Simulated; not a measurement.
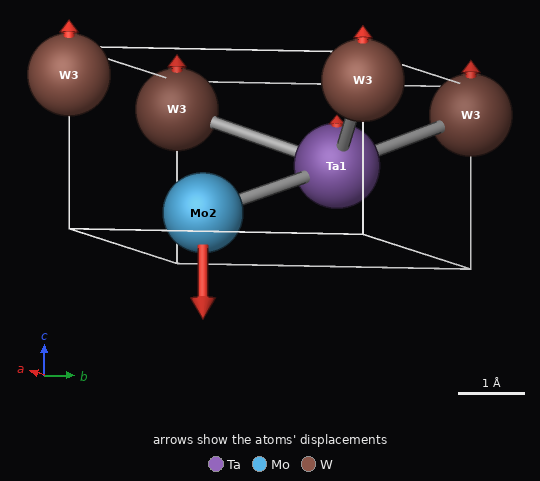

Phonons of a crystal of TaMoW (a generated structure), space group P3m1 (No. 156), at the zone centre. The optical levels lie at 143, 177 (×2), 196, 215 (×2) cm⁻¹. One mode is drawn. The red arrows give the relative displacements of the atoms. A ball-and-stick model of the cell of the calculation, seen from a free direction.

The calculation used an electronic-structure code, DFT PBE, scalar-relativistic, plane waves, PAW. Set-up: plane-wave cutoff 420 eV; k-point mesh 12 × 12 × 16; occupations fermi dirac; smearing width 0.15 eV; no spin polarisation.

The frequencies depend somewhat on the k-mesh and the smearing.

To which level does it belong?

Answer. The level at 196 cm⁻¹. This is the A₁ mode, optical level 3 of 4, counted from below, infrared- and Raman-active by symmetry. The Mo sublattice moves against the W and Ta sublattices, along c; the kinetic energy is shared as Mo 79 %, W 13 %, Ta 8 %. The crystal is a metal, so free carriers screen the infrared response.

Run time: the PBE phonon run behind this took 19 min (wall time) on one thread of AMD EPYC 7R43 (Zen 3), with a peak memory of 1.9 GiB. The command was `dft run input.yaml --threads 1 --pin off --max-ram 2560MiB --backend cpu --events-out ev --progress --plain --runs-dir out`. The host was shared, and the program was a development build.
